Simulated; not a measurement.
# Geometry relaxation of SiO2 (part 1 of 3)

- system: SiO2 (3 atoms in the cell)
- method: DFT, PBEsol, plane waves, PAW, no spin polarisation

The structure was built on a prototype by a generator.

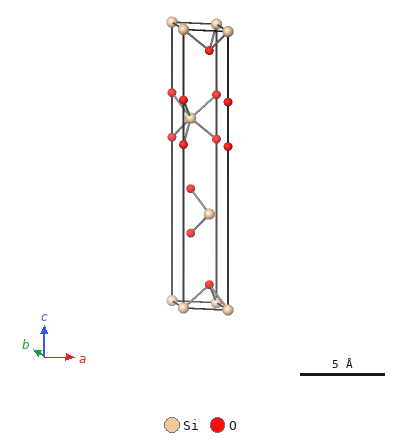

Figure 1. The starting structure (ball-and-stick view of the cell 3 times as large as that of the calculation, set on its symmetry axes, seen slightly off an axis). An atom can appear more than once, as a periodic image. Near neighbours in the periodic cell (some may lie outside the picture): Si has 6 O at 2.10 Å; O has 3 Si at 2.10 Å.

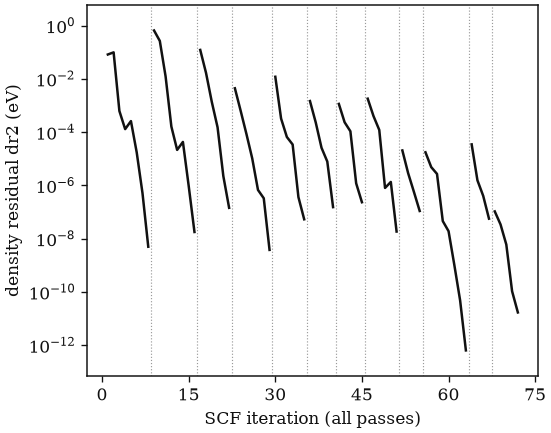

Figure 2. Convergence of the self-consistent field: density residual dr2 against the SCF iteration. The dotted lines part the SCF passes of the relaxation: geometry steps, rejected trials and re-solves on a re-selected basis. The 12 passes take 4 to 8 iterations each, 72 in all.

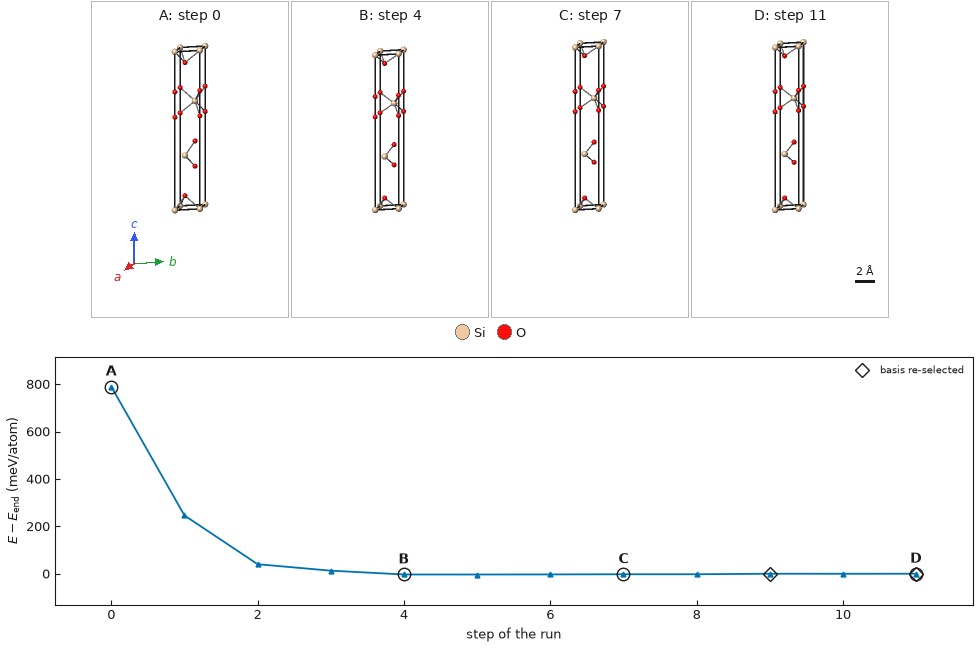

Figure 3. Frames of the relaxation (ball-and-stick view of the cell 3 times as large as that of the calculation, set on its symmetry axes, seen slightly off an axis) above the curves, on which the letters mark them (the first geometry is step 0 here and step 1 in the log).

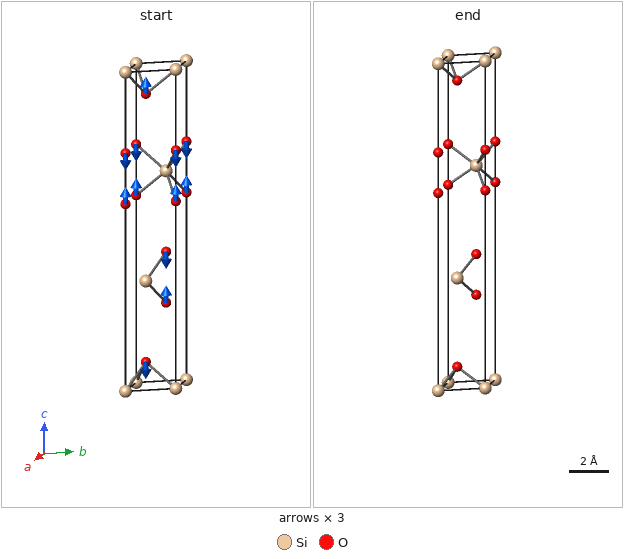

Figure 4. Before (left) and after (right) the relaxation, at one scale (ball-and-stick view of the cell 3 times as large as that of the calculation, set on its symmetry axes, seen slightly off an axis). The blue arrows give the displacements (without the part carried along by the change of the cell), magnified 3 times. Over 9 geometry steps the energy falls by 790 meV per atom. Largest force component: 5.9 eV/Å at the start, 0.00018 eV/Å at the end. Pressure: −34.47 GPa at the start and −0.01 GPa at the end. The largest moves relative to the cell, 0.31 Å, are those of O2 and O3. Si stays in place. Cell: a = b 2.780 → 2.604 Å (−6.3 %), c 16.977 → 17.402 Å (+2.5 %). Volume −10.1 %. Among the contacts that change: Si1–O2 2.101 → 1.852 Å. Among the angles that change: O2–Si1–O3 80.3° → 71.5°, O2–Si1–O2 82.9° → 89.3°, Si1–O3–Si1 82.9° → 89.3°. The space group stays R3m (No. 160). The energy change given includes the shifts at the re-selections in mid-walk, which come without any move. A last SCF at the same geometry on a re-selected plane-wave basis shifts the energy by +0.1 meV per atom. (Atoms are counted from 1 in the order of the input.)

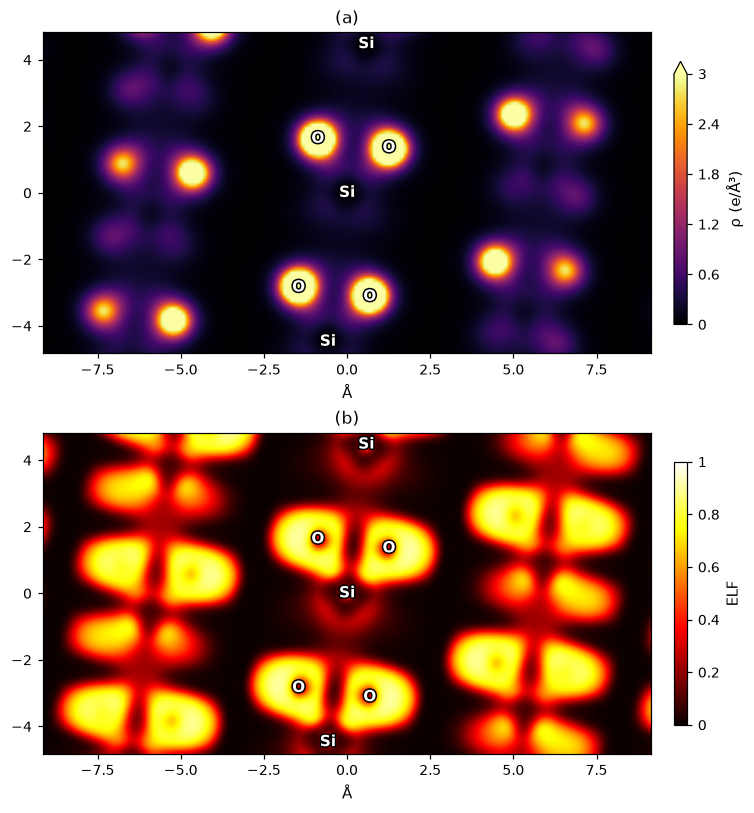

Figure 5. (a) valence electron density; (b) electron localisation function on the (111) plane of the conventional cell. Atoms in the plane: Si and O. Away from the nuclei the density in this plane falls to 0.003 e/Å³ at its lowest. The fields are those of the smooth PAW valence density.

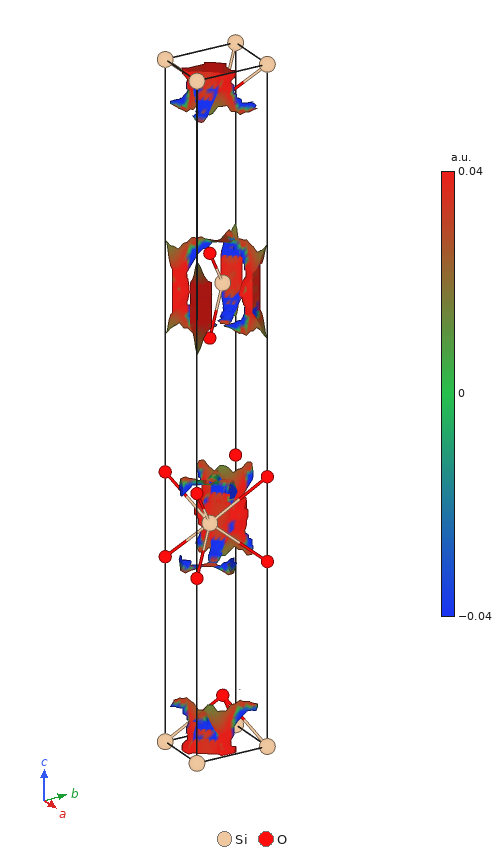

Figure 6. Non-covalent interaction (NCI) plot: the surface where the reduced density gradient is 0.5, for densities under 0.05 a.u., coloured by sign(λ₂)ρ; seen slightly off an axis. The outline is the cell set on symmetry axes.

The input that produced these results follows, with the program's output.

Input
```yaml
crystal:
  lattice:
    - [1.3899874, 0.8025096, 5.65902976]
    - [-1.3899874, 0.8025096, 5.65902976]
    - [0.0, -1.6050192, 5.65902976]
  atoms:
    - { symbol: Si, position: [0.99977504, 0.99977504, 0.99977504] }
    - { symbol: O, position: [0.41293022, 0.41293022, 0.41293022] }
    - { symbol: O, position: [0.25329574, 0.25329574, 0.25329574] }
kpoints:
  mp_grid: { grid: [8, 8, 8] }
hamiltonian:
  xc: pbesol
scf:
  occupations: { method: fermi_dirac, width: 0.03 }
relax:
  f_tol: 0.01
  cell: {}
  max_steps: 120
output:
  write_density: true
  write_potential: true
  elf: true
  volumetric_format: npy
```

Launch command:
```bash
dft run input.yaml --threads 2 --pin off --max-ram 2211MiB --backend cpu --events-out ev --progress --plain --runs-dir out
```

The program's output
```
basis.fft_grid_basis auto: the FFT boxes are laid along the combinations [[1, -1, 0], [0, 1, 0], [0, -1, 1]] of the cell's own vectors, 2.780, 5.882 and 2.780 Å long. The dense box has 20×40×20 points. Along the cell's own vectors, as sized, it would have 40×40×40, 4.00 times as many. Of the 6 symmetry operations that the crystal satisfies within crystal.symmetry.tolerance (time reversal apart; of a slab, those that keep its plane) the dense box along the cell's own vectors carries 6, and the one as laid loses 4 of those. basis.fft_grid_basis: typed keeps the cell's own vectors: state it where this run's energies or levels are differenced outside the engine with another run's, or held beside a run that keeps those vectors. Those combinations have planes normal to reciprocal vector 3, as the cell's own vectors have. Each planar average written beside output.write_density, output.write_potential has a row for each plane of the box: 20. The volumetric files lie along those combinations, not along the cell's own vectors: a cube or XSF file states them, and fields.json those of NumPy files.
Engine: dft, aarch64-unknown-linux-gnu
Pseudopotentials: kind: paw
Pseudopotential: Si, paw, valence charge 4, recommended cutoff 420 eV (normal), Si.paw
Pseudopotential: O, paw, valence charge 6, recommended cutoff 420 eV (normal), O.paw
Functional definition: PBEsol
  exchange = pbesol_x
  correlation = pbesol_c
Crystal: 3 atoms, lattice volume = 37.875 Å³
Basis set: ecut = 420 eV, 733 PW (Γ), FFT grids on a1−a2, a2, −a2+a3, exchange–correlation on 40×80×40 points (8 copies of the dense FFT grid, shifted against one another)
Bands: 12, of which v1, the nominal top of the filled ones, is band 8 counted from 1 (7 counted from 0)
Symmetry: 6 space group operations
Space group: R3m (ITA 160), of the structure as read, at distance tolerance 3.4e-5 Å
k-points: 65 of 512 (time reversal used)
Non-local potential: Si, projectors of the file, l = 0: 2, l = 1: 2, l = 2: 2
Non-local potential: O, projectors of the file, l = 0: 2, l = 1: 2, l = 2: 1
PAW form: soft (Blöchl's): semilocal exchange-correlation on the pseudo side does not see the compensation charge
PAW frozen core: Si, regenerated for the run's functional, and the local potential with it (the file was generated under x = pbe(κ = 0.804, μ = 0.2195149727645171), c = pbe(β = 0.06672455060314922))
PAW frozen core: O, regenerated for the run's functional, and the local potential with it (the file was generated under x = pbe(κ = 0.804, μ = 0.2195149727645171), c = pbe(β = 0.06672455060314922))
PAW one-centre angular grid: Si, 110 points (default); XC on 64 Gauss nodes
PAW one-centre angular grid: O, 110 points (default); XC on 64 Gauss nodes
Initial density: superposition of atomic densities (neutral atoms: chi_scale 0, normalization atom), corrected by the library's trained network
Initial wavefunctions: pseudopotential atomic-orbital guess
Functional: x = pbesol(κ = 0.804, μ = 0.12345679012345678), c = pbesol(β = 0.046)
SCF iter   1: F=—  HF=-1741.295999 eV  |F-HF|=—  |Δ(HF+E_count)|=         —  Δρ=1.48e-2  dr2=8.16e-2  ethr=1.77e-3  ⟨swp⟩=6.6  Hψ=5864  notcnv=0
preconditioner: auto → none  [insulator: Δε(μ)=1.433 eV  Ē_g=12.874 eV  σ=0.030 eV  W_gap=1.00  n_scr=4 (ndim 8)  ℏωp=24.1 eV  f_vac=0.117  D(μ)=0.00/eV (n_scr^D=0)  ε∞_Penn≈4.5]
SCF iter   2: F=—  HF=-1741.300254 eV  |F-HF|=—  |Δ(HF+E_count)|=   4.26e-3  Δρ=1.32e-2  dr2=9.82e-2  ethr=5.10e-4  ⟨swp⟩=2.6  Hψ=1990  notcnv=0
SCF iter   3: F=—  HF=-1741.279736 eV  |F-HF|=—  |Δ(HF+E_count)|=   2.05e-2  Δρ=1.74e-3  dr2=6.17e-4  ethr=5.10e-4  ⟨swp⟩=2.5  Hψ=1341  notcnv=0
SCF iter   4: F=—  HF=-1741.279998 eV  |F-HF|=—  |Δ(HF+E_count)|=   2.61e-4  Δρ=6.07e-4  dr2=1.29e-4  ethr=3.86e-6  ⟨swp⟩=2.2  Hψ=1269  notcnv=0
SCF iter   5: F=—  HF=-1741.280038 eV  |F-HF|=—  |Δ(HF+E_count)|=   4.02e-5  Δρ=7.45e-4  dr2=2.58e-4  ethr=8.09e-7  ⟨swp⟩=2.5  Hψ=1277  notcnv=0
SCF iter   6: F=—  HF=-1741.280005 eV  |F-HF|=—  |Δ(HF+E_count)|=   3.25e-5  Δρ=2.15e-4  dr2=1.72e-5  ethr=8.09e-7  ⟨swp⟩=1.5  Hψ=867  notcnv=0
SCF iter   7: F=—  HF=-1741.280028 eV  |F-HF|=—  |Δ(HF+E_count)|=   2.26e-5  Δρ=3.60e-5  dr2=5.11e-7  ethr=1.07e-7  ⟨swp⟩=1.6  Hψ=923  notcnv=0
SCF iter   8: F=-1741.280028 eV  HF=-1741.280028 eV  |F-HF|=1.60e-9  |Δ(HF+E_count)|=   7.31e-8  Δρ=5.62e-6  dr2=4.95e-9  ethr=6.25e-10  ⟨swp⟩=9.8  Hψ=5214  notcnv=0
SCF 1 converged in 8 iterations: F = -1741.280028 eV  dr2 = 4.95e-9
  greatest PAW one-centre occupation: 0.879 electrons in one spin orbital (limit 2), on the O atom at site 1 (counted from 0), in its partial waves of l = 0
relax step   1: F+E_penalty+E_count = -1741.28002797 eV  Δ(F+E_penalty+E_count) = +0.000e0 eV  max|allowed force component| = 5.909e0 eV/Å  Δτ_max = 0.0000 Å  P = -34.470 GPa  Ω = 37.875 Å³  (8 SCF iters, dr2 threshold 1.00e-7 eV, accepted)
Crystal: 3 atoms, lattice volume = 37.522 Å³
Basis set: ecut = 420 eV, 745 PW (Γ), FFT grids on a1−a2, a2, −a2+a3, exchange–correlation on 40×80×40 points (8 copies of the dense FFT grid, shifted against one another)
Initial density: handed on by an earlier stage of this run
Initial wavefunctions: those handed on with the density
SCF iter   1: F=—  HF=-1743.092449 eV  |F-HF|=—  |Δ(HF+E_count)|=         —  Δρ=5.01e-2  dr2=6.51e-1  ethr=3.10e-3  ⟨swp⟩=7.5  Hψ=5670  notcnv=0
preconditioner: auto → none  [insulator: Δε(μ)=1.935 eV  Ē_g=14.758 eV  σ=0.030 eV  W_gap=1.00  n_scr=4 (ndim 8)  ℏωp=24.2 eV  f_vac=0.173  D(μ)=0.00/eV (n_scr^D=0)  ε∞_Penn≈3.7]
SCF iter   2: F=—  HF=-1742.975575 eV  |F-HF|=—  |Δ(HF+E_count)|=   1.17e-1  Δρ=2.88e-2  dr2=2.64e-1  ethr=3.10e-3  ⟨swp⟩=2.8  Hψ=2048  notcnv=0
SCF iter   3: F=—  HF=-1742.912008 eV  |F-HF|=—  |Δ(HF+E_count)|=   6.36e-2  Δρ=1.01e-2  dr2=1.23e-2  ethr=1.65e-3  ⟨swp⟩=2.0  Hψ=1378  notcnv=0
SCF iter   4: F=—  HF=-1742.910836 eV  |F-HF|=—  |Δ(HF+E_count)|=   1.17e-3  Δρ=1.08e-3  dr2=1.61e-4  ethr=7.67e-5  ⟨swp⟩=2.4  Hψ=1800  notcnv=0
SCF iter   5: F=—  HF=-1742.910876 eV  |F-HF|=—  |Δ(HF+E_count)|=   4.08e-5  Δρ=2.75e-4  dr2=2.14e-5  ethr=1.01e-6  ⟨swp⟩=2.2  Hψ=1283  notcnv=0
SCF iter   6: F=—  HF=-1742.910884 eV  |F-HF|=—  |Δ(HF+E_count)|=   7.55e-6  Δρ=3.30e-4  dr2=4.26e-5  ethr=1.33e-7  ⟨swp⟩=2.2  Hψ=1325  notcnv=0
SCF iter   7: F=—  HF=-1742.910876 eV  |F-HF|=—  |Δ(HF+E_count)|=   7.85e-6  Δρ=5.66e-5  dr2=9.52e-7  ethr=1.33e-7  ⟨swp⟩=2.8  Hψ=1142  notcnv=0
SCF iter   8: F=-1742.910876 eV  HF=-1742.910876 eV  |F-HF|=1.05e-8  |Δ(HF+E_count)|=   7.64e-8  Δρ=8.61e-6  dr2=1.77e-8  ethr=1.87e-9  ⟨swp⟩=10.1  Hψ=5478  notcnv=0
SCF 2 converged in 8 iterations: F = -1742.910876 eV  dr2 = 1.77e-8
  greatest PAW one-centre occupation: 0.871 electrons in one spin orbital (limit 2), on the O atom at site 1 (counted from 0), in its partial waves of l = 0
relax step   2: F+E_penalty+E_count = -1742.91087598 eV  Δ(F+E_penalty+E_count) = -1.631e0 eV  max|allowed force component| = 7.534e-1 eV/Å  Δτ_max = 0.1946 Å  P = -25.315 GPa  Ω = 37.522 Å³  energy of the carried Pulay correction = +1.469e-3 eV  (8 SCF iters, dr2 threshold 3.00e-7 eV, accepted)
Crystal: 3 atoms, lattice volume = 33.788 Å³
Basis set: ecut = 420 eV, 685 PW (Γ), FFT grids on a1−a2, a2, −a2+a3, exchange–correlation on 40×80×40 points (8 copies of the dense FFT grid, shifted against one another)
iter 1 solved again at ethr=7.35e-4 eV; its pass at ethr=3.10e-3 eV (dr2=1.18e-1 eV) is discarded
```

Run time: the PBEsol relaxation behind this (3 atoms in its input) took 21 s on 2 threads of Arm Neoverse V2, with a peak memory of 0.32 GiB. The host was shared, and the program was a development build.
